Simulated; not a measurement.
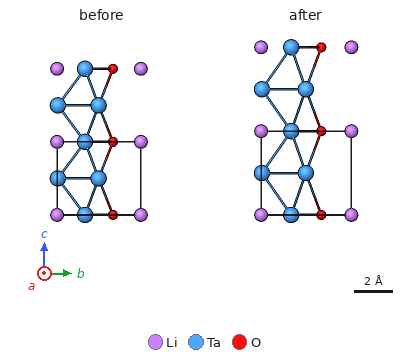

The structure of a crystal of LiTa₄O (a generated structure, set up in P-6m2) (coarse preliminary run) before (left) and after (right) a relaxation, at one scale.

Style: ball-and-stick. Shown: the cell of the calculation, repeated 1 × 1 × 2 with one cell outlined, along the a axis.

These are results of an electronic-structure code, DFT PBE, scalar-relativistic, plane waves, PAW, not measurements.

The input:
```yaml
crystal:
  lattice:
    - [5.11102859, 0.0, 0.0]
    - [-2.55551429, 4.42628059, 0.0]
    - [0.0, 0.0, 3.85953268]
  atoms:
    - { symbol: Li, position: [0.0, 0.0, 0.0] }
    - { symbol: Ta, position: [0.66666667, 0.33333333, 0.0] }
    - { symbol: Ta, position: [0.5045495, 0.009099, 0.5] }
    - { symbol: Ta, position: [0.990901, 0.4954505, 0.5] }
    - { symbol: Ta, position: [0.5045495, 0.4954505, 0.5] }
    - { symbol: O, position: [0.33333333, 0.66666667, 0.0] }
basis:
  ecutwfc: 420
kpoints:
  mp_grid: { grid: [6, 6, 4] }
hamiltonian:
  xc: pbe
scf:
  occupations: { method: gaussian, width: 0.1 }
  lower_state_search: "off"
output:
  forces: true
  stress: true
  eigenvalues: true
relax:
  adjacent_minimum: "off"
  f_tol: 0.04
  max_steps: 70
  cell: { stress_tol: 0.4 }
```

Launched with:
```bash
dft run input.yaml --threads 1 --pin off --max-ram 2560MiB --backend cpu --events-out ev --progress --plain --runs-dir out
```

### Summarise the run.

After 7 accepted moves (9 points after the start) the energy has fallen by 682 meV per atom. Largest force component: 4.5 eV/Å at the start, 0.00091 eV/Å at the end. The pressure goes from 54.27 to 0.11 GPa. The SCF was repeated twice at an unchanged geometry on a basis and grid sized afresh for the cell, which shifted the energy by 18.6 meV per atom at most. No atom moves by more than 0.005 Å relative to the cell. The drawn cell changes as follows: a = b 5.111 → 5.507 Å (+7.8 %), c 3.860 → 4.427 Å (+14.7 %); the volume changes by +33.2 %. Near-neighbour distances that change, for instance: Ta3–O6 2.454 → 2.751 Å, Ta2–Ta3 2.405 → 2.700 Å, Li1–Ta2 2.951 → 3.180 Å, Ta2–O6 2.951 → 3.180 Å. Among the angles between lasting bonds that change: Ta3–Ta2–Ta3 106.7° → 110.2°, Ta3–O6–Ta3 103.7° → 107.1°, Ta3–Ta2–Ta4 62.2° → 59.4°. The space group stays P-6m2 (No. 187).

Limits of the set-up: the k-point mesh may be coarse for a cell with partly filled bands.

Cost: the PBE cell relaxation behind this (6 atoms in its input) needed 69 s on one thread of Arm Neoverse V2, with a peak memory of 0.38 GiB. The host was shared, and the program was a development build.
